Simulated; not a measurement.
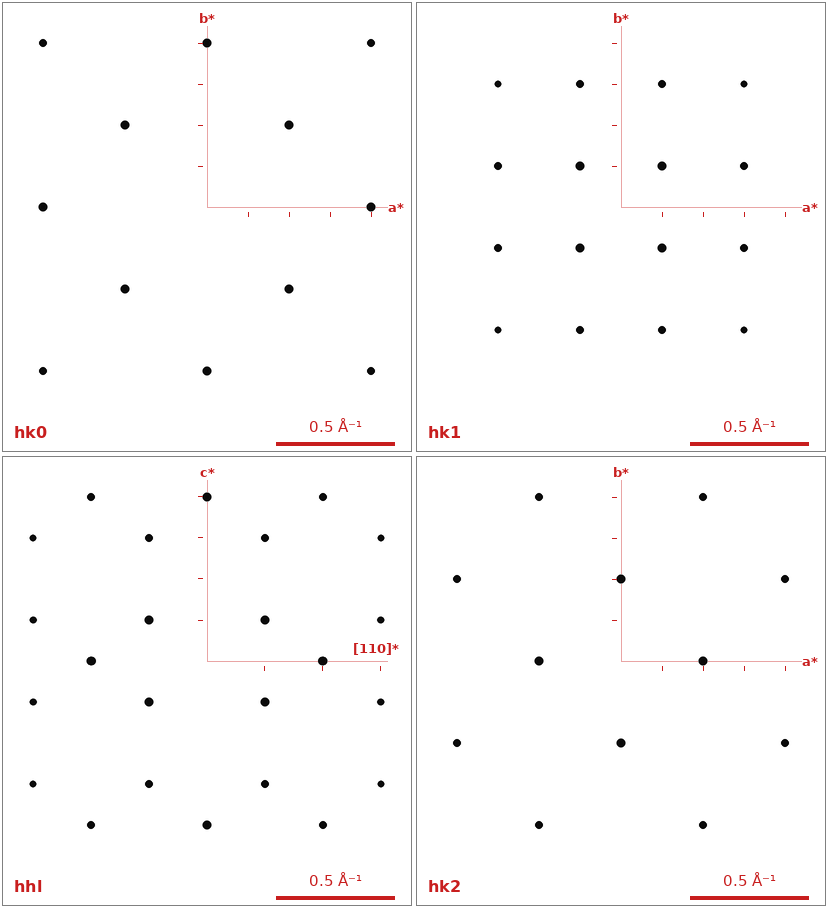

Simulated precession-type sections (X-rays; kinematic intensities, B = 0.5 Å²). The ticks mark integer indices of the conventional cell.

What cell do the layers give?

Answer. a* = 0.175, b* = 0.175, c* = 0.175 Å⁻¹; the cell is cubic with a = 5.72 Å.

List the systematic absences.

Answer. Reflections are present only under these conditions. hkl: h + k = 2n, h + l = 2n; hk0: h = 2n, h + k = 4n; hhl: h + l = 2n; h00: h = 4n. The lattice is face-centred (F). Further gaps, such as 2 2 2, 4 4 2, come from atoms on special positions, not from the group's general conditions.

Which space groups fit?

Answer. The intensities have Laue symmetry m-3m (the hk0 layer shows 4mm, hk1 shows 4mm). With these conditions only Fd-3m (No. 227) fits. The compound is Pt. Structure: coordinates from a relaxation with DFT, r2SCAN, plane waves (500 eV) with PAW, scalar-relativistic; the starting structure was generated, so it need not be a known form of this composition.

The r2SCAN relaxation behind this (2 atoms in its input) took 34 s (wall time) on one thread of Intel Xeon Platinum 8259CL (Skylake/Cascade Lake). The command was `dft run input.yaml --threads 1 --pin off --max-ram 3584MiB --backend cpu --events-out ev --progress --plain --runs-dir out`. The host was shared, and the program was a development build.
